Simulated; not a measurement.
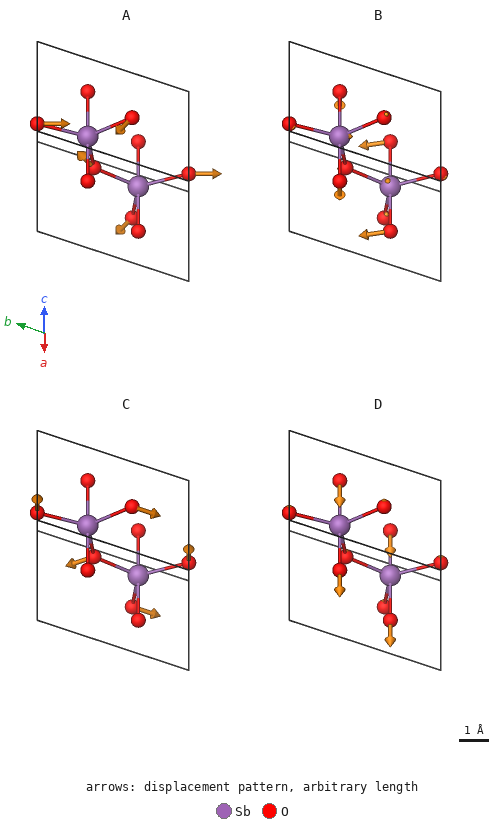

Modes of crystalline Sb2O5 (a generated structure), space group P-62m (No. 189), at the zone centre (one member of each degenerate set). Displacements are drawn as orange arrows; their common scale and sign are arbitrary. The picture is a ball-and-stick view of the cell of the calculation, seen from a free direction.

The calculation used an electronic-structure code, DFT PBE, scalar-relativistic, plane waves, PAW.

Frequencies are those without the non-analytic (LO–TO) term.

Which are infrared-active and which Raman-active?

A is A₂′, silent by symmetry (neither infrared- nor Raman-active) (768 cm⁻¹). B is E′, infrared- and Raman-active by symmetry (147 cm⁻¹). C is A₁′, Raman-active by symmetry (318 cm⁻¹). D is A₂″, infrared-active by symmetry (777 cm⁻¹).

Cost: the PBE phonon run behind this took 11 min on one thread of Arm Neoverse V1, with a peak memory of 1.6 GiB. The host was shared, and the program was a development build.
